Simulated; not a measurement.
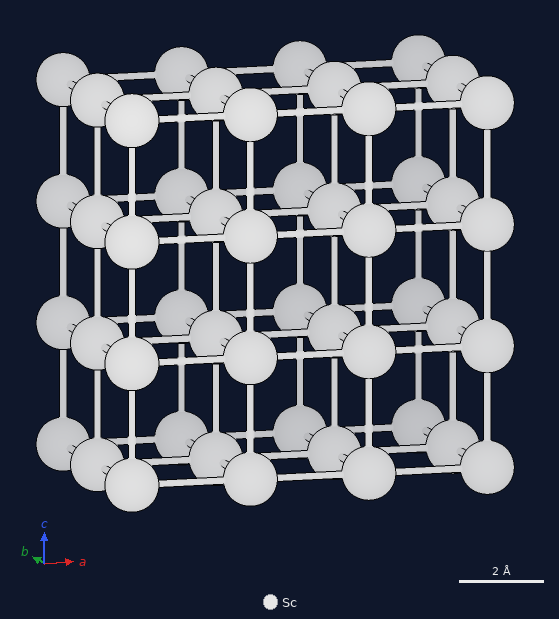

The starting point is a crystal of Sc (a generated structure, set up in Pm-3m). Style: ball-and-stick. Shown: the cell of the calculation, repeated 3 × 2 × 3 with one cell outlined, slightly off an axis.

Computed with an electronic-structure code, DFT, PBE, PAW with the program's default frozen-core files, scalar-relativistic. Set-up: plane-wave cutoff 420 eV; k-point mesh 12 × 12 × 12; occupations fermi dirac; smearing width 0.05 eV; no spin polarisation.

Now this is done to it. The cell is strained by 0.0 % along c and +3.0 % across it (volume +6.1 %), the atoms keeping their fractional coordinates. No relaxation follows.

Input
```yaml
crystal:
  lattice:
    - [3.0576497817, 0.0, 0.0]
    - [0.0, 3.0576497817, 0.0]
    - [0.0, 0.0, 2.9685920211]
  atoms:
    - { symbol: Sc, position: [0.0, 0.0, 0.0] }
kpoints:
  mp_grid: { grid: [12, 12, 12] }
scf:
  occupations: { method: fermi_dirac, width: 0.05 }
hamiltonian:
  xc: pbe
  pseudopotentials: { kind: paw }
output:
  forces: true
  stress: true
  eigenvalues: true
  efg: { contact_densities: true }
```

### Predict the response.

Near-neighbour distances before and after: Sc–Sc 2.969 → 2.969 to 3.058 Å. The space group (tolerance 0.01 Å) goes from Pm-3m (No. 221) to P4/mmm (No. 123). It costs 10.4 meV per atom. Pressure: 0.0 GPa before, −1.9 GPa after. The principal stresses (compression positive) are −1.6 GPa along c and −2.0 GPa across it. All forces vanish by symmetry.

Drawn alike, the variant:

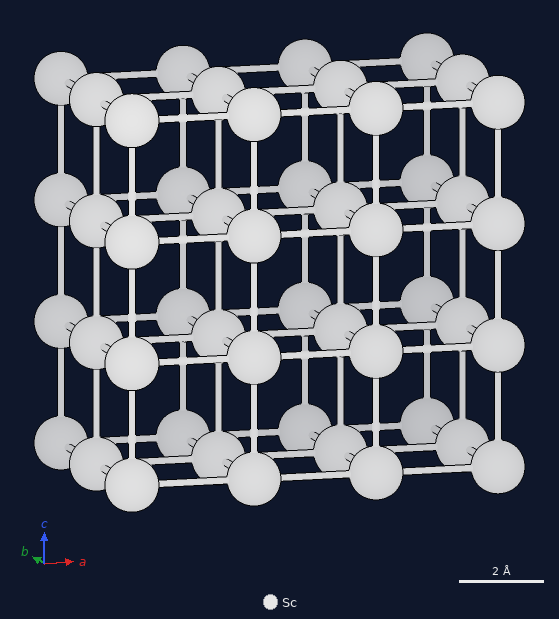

Run times: of two timed runs behind this, the shorter needed 3 s of wall time and the longer 4.7 s, on one thread (processor not recorded). The program was a development build.
